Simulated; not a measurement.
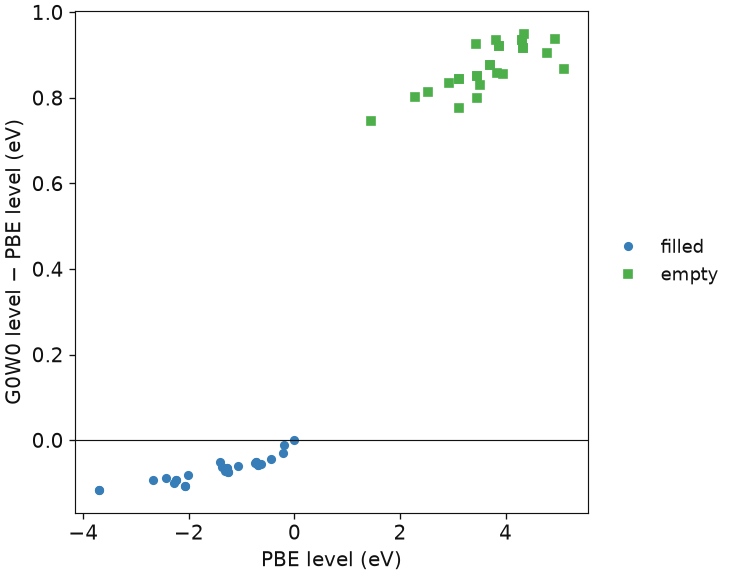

Change of each level from PBE to G0W0 against its PBE energy, both sets counted from their own valence top.

System: NiAs-type BeS, space group P6_3/mmc, 4 atoms in the cell, relaxed with r2SCAN; a = 3.300 Å, c = 5.255 Å (hexagonal axes). Starting point: PBE, built-in PAW set, no spin polarisation, no spin-orbit coupling, 6×6×4 k mesh, 420 eV cutoff, fixed occupations. Many-body step: G0W0 with empty bands 186, screening cutoff 140 eV and frequency treatment contour deformation.

**By how much does the gap open?**

Over the k points that were corrected, the smallest gap goes from 1.46 eV in PBE (Γ to K) to 2.20 eV in G0W0 (Γ to K), a change of +0.74 eV (+51 %).

**Is the correction a rigid shift of the empty levels?**

Counted from the valence top, the lowest empty level moves by +0.92 eV at Γ, +0.77 eV at M and +0.74 eV at K; over the 14 points that were corrected the shifts run from +0.74 to +0.95 eV: a spread of 0.21 eV on a mean of 0.86 eV, so one scissor shift describes this level only roughly. The top filled level also moves against the valence top, by −0.12 eV at K.

**What are the quasiparticle weights at the band edges?**

The quasiparticle weight (renormalisation factor) lies between 0.74 and 0.80 for the top filled and first empty levels.

```
k point  PBE direct gap (eV)  G0W0 direct gap (eV)
      Γ                 3.45                  4.37
      M                 3.74                  4.57
      K                 5.17                  6.03
```

The k mesh is thin for GW. The usual form of BeS is zincblende. Bands, cutoffs and mesh are finite, so these values aren't at the basis limit.

The run behind this (4 atoms in its input) took 82 s of wall time on 2 threads of Arm Neoverse V2, with a peak memory of 0.5 GiB. Command: `dft run input.yaml --threads 2 --pin off --max-ram 3686MiB --backend cpu --events-out ev --progress --plain --runs-dir out`. The host was shared with other jobs. The program was a development build.
